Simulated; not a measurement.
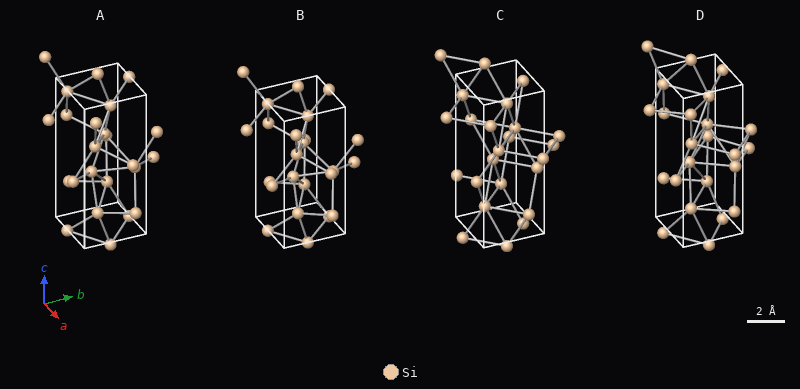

4 geometries from one relaxation of a crystal of Si (a generated structure, set up in P4_3) (coarse preliminary run), in shuffled order. The picture is a ball-and-stick view of the cell of the calculation, seen from a free direction.

These are results of an electronic-structure code, DFT PBE, scalar-relativistic, plane waves, PAW, not measurements. Set-up: plane-wave cutoff 420 eV; k-point mesh 6 × 6 × 2; occupations gaussian; smearing width 0.1 eV; no spin polarisation; cell and atoms relaxed; force threshold 0.04 eV/Å; at most 70 steps.

Question: Order the frames from highest to lowest energy.

Answer: B, A, D, C. They are steps 0, 2, 5, 13, at +611 meV per atom, +127 meV per atom, +25.7 meV per atom relative to the last. After 11 accepted moves (13 points after the start) the energy has fallen by 611 meV per atom. Largest force component: 2.2 eV/Å at the start, 0.0042 eV/Å at the end. Pressure: 36.10 GPa at the start and 0.08 GPa at the end. The line search rejected the trial step at point 8 of the run, counted from 0. The SCF was repeated once at an unchanged geometry on a basis and grid sized afresh for the cell, which shifted the energy by 0.8 meV per atom at most. The largest moves relative to the cell, 0.76 Å, are those of Si atoms. The drawn cell changes as follows: a = b 3.698 → 3.655 Å (−1.2 %), c 8.101 → 9.119 Å (+12.6 %); the volume changes by +9.9 %. Some distances before and after: Si–Si 3.238 → 2.620 Å, Si–Si 3.126 → 2.584 Å, Si–Si 2.112 → 2.622 Å, Si–Si 2.305 → 2.619 Å. Among the angles between lasting bonds that change: Si–Si–Si 94.6° → 60.4°, Si–Si–Si 152.0° → 119.5°, Si–Si–Si 82.5° → 59.1°. The space group (tolerance 0.01 Å) goes from P4_3 (No. 78) to P4_32_12 (No. 96).

Limits of the set-up: the k-point mesh is coarse for a cell with partly filled bands.

The PBE cell relaxation behind this (8 atoms in its input) took 93 s on one thread of Arm Neoverse V1, with a peak memory of 0.32 GiB. Launch command: `dft run input.yaml --threads 1 --pin off --max-ram 2560MiB --backend cpu --events-out ev --progress --plain --runs-dir out`. The host was shared with other jobs. The program was a development build.
